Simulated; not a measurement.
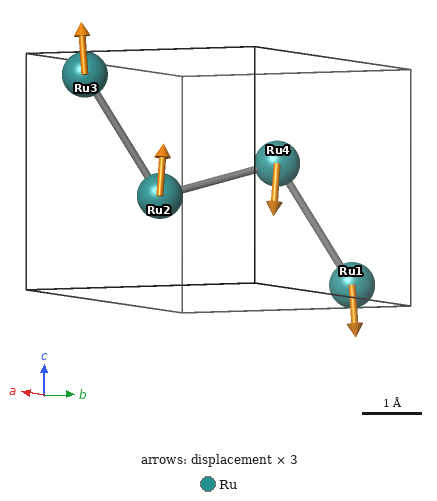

This is a relaxation of crystalline Ru (built on the alpha-gallium_64 type) (coarse preliminary run). The starting structure is drawn; orange arrows show the displacements (the part carried along by the change of the cell is left out), magnified 3 times.

The picture is a ball-and-stick view of the cell of the calculation, seen from a free direction.

Case: alpha-gallium type (Cmce, No. 64).

These are results of an electronic-structure code, DFT r2SCAN, scalar-relativistic, plane waves, PAW, not measurements. (plane-wave cutoff 500 eV; k-point mesh 6 × 6 × 4; occupations gaussian; smearing width 0.1 eV; no spin polarisation; cell and atoms relaxed; force threshold 0.04 eV/Å; at most 70 steps)

**What happened in the run?**

Over 8 accepted moves (10 points after the start) the energy falls by 579 meV per atom. Largest force component: 0.86 eV/Å at the start, 0.0002 eV/Å at the end. The pressure goes from 41.55 to 0.01 GPa. The SCF was repeated twice at an unchanged geometry on a basis and grid sized afresh for the cell, which shifted the energy by 1.6 meV per atom at most. The largest moves relative to the cell, 0.30 Å, are those of Ru1, Ru2, Ru3 and Ru4. Ru1 goes along −c. The volume changes by +6.1 %, with a = b 4.002 → 4.497 Å (+12.4 %), c 4.073 → 3.857 Å (−5.3 %), γ 118.9° → 129.0°. Near-neighbour distances that change, for instance: Ru1–Ru2 3.361 → 2.731 Å, Ru1–Ru2 (another image) 2.467 → 2.731 Å, Ru1–Ru3 2.198 → 2.432 Å, Ru1–Ru4 2.440 → 2.524 Å. Bond angles that change, for instance: Ru3–Ru1–Ru4 106.5° → 130.2°, Ru3–Ru1–Ru4 85.3° → 65.5°, Ru3–Ru1–Ru3 115.9° → 130.1°. The space group (tolerance 0.01 Å) goes from Cmce (No. 64) to Fmmm (No. 69).

Limits of the set-up: the k-point mesh may be coarse for a cell with partly filled bands.

Timing: the r2SCAN cell relaxation behind this (4 atoms in its input) needed 59 s of wall time on one thread (processor not recorded). The program was a development build.
